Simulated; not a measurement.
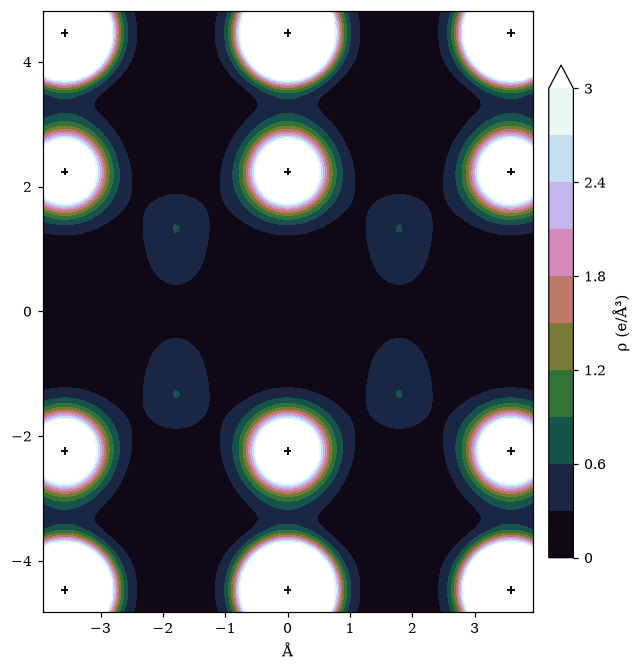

The valence charge density (pseudo) on a plane through atoms (crosses mark nuclei in the plane).

Computed with DFT, r2SCAN, plane waves, PAW.

Candidates:
A. SnS, a = 4.11 Å, b = 4.11 Å, c = 5.93 Å, α = 90.00°, β = 90.00°, γ = 90.00°. Space group I4/mmm; started from the rocksalt prototype, which need not be the ambient phase; changed on purpose from its base cell (uniaxial x strain +2.1%).
B. HfO2, a = 3.58 Å, b = 3.58 Å, c = 8.93 Å, α = 90.00°, β = 90.00°, γ = 120.00°. Space group R-3m; started from the fluorite prototype, which need not be the ambient phase; changed on purpose from its base cell (shear 111 strain +2.0%); computed pressure about −5 GPa in this cell.
C. AlAs, a = 3.86 Å, b = 3.86 Å, c = 6.70 Å, α = 90.00°, β = 90.00°, γ = 120.00°. Space group P6₃mc; started from the wurtzite prototype, which need not be the ambient phase; changed on purpose from its base cell (epitaxial xy strain -3.6%); computed pressure about 5 GPa in this cell.

**Which candidate gave the map?**

Candidate B: HfO2 on the (100) plane of the conventional cell, which holds Hf and O. Hf–O (2.23 Å): the density is about 0.52 e/Å³ at the midpoint.

Time and hardware: 3 timed runs behind this (r2SCAN single point; inputs of 2 to 4 atoms) took 3 to 10 s of wall time each, on 4 threads of Arm Neoverse V1 (where recorded). Launch command: `dft run input.yaml --threads 4 --pin off --max-ram 3686MiB --backend cpu --events-out ev --progress --plain --runs-dir out`. Some hosts were shared, so the times are rough. The program was a development build.
